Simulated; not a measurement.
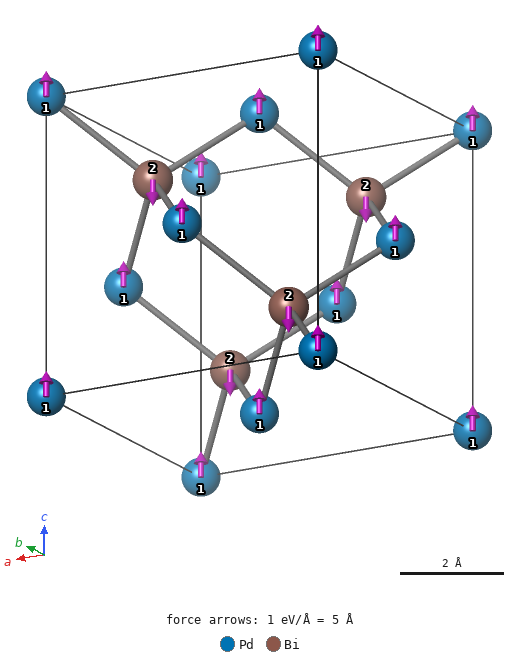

A changed version of a crystal of BiPd (built on the zincblende type), with the computed forces as purple arrows. Besides, the cell is strained by +0.5 % along [1 −1 0], −0.5 % along [1 1 0], none along the third axis (volume 0.0 %). Style: ball-and-stick. Shown: the conventional cell (4 times the calculation's cell), from a free direction. Lengths and directions refer to the drawn axes.

Level of theory: DFT r2SCAN, scalar-relativistic, plane waves, PAW. Settings: plane-wave cutoff 500 eV; k-point mesh 10 × 10 × 10; occupations gaussian; smearing width 0.05 eV; no spin polarisation.

### How do the forces relate to the distortion?

The atoms keep their fractional coordinates. No relaxation follows. The energy changes by less than 1 meV per atom. Pressure: 0.0 GPa before, 0.0 GPa after. The principal stresses (compression positive) are 0.3 GPa along [1 1 0], 0.1 GPa along c, −0.3 GPa along [1 −1 0]. The largest forces, 0.11 eV/Å, act on Pd1 and Bi2; on Bi2 it points along −c. Among the bonded contacts that change: Bi–Pd 2.663 → 2.654 to 2.672 Å. The space group (tolerance 0.01 Å) goes from F-43m (No. 216) to Imm2 (No. 44).

Cost: of two timed runs behind this (r2SCAN single point; inputs of 2 atoms), the shorter took 5.5 s of wall time and the longer 19 s, on 2 threads of Arm Neoverse V2. Launch command: `dft run input.yaml --threads 2 --pin off --max-ram 2662MiB --backend cpu --events-out ev --progress --plain --runs-dir out`. The hosts were shared with other jobs. The program was a development build.
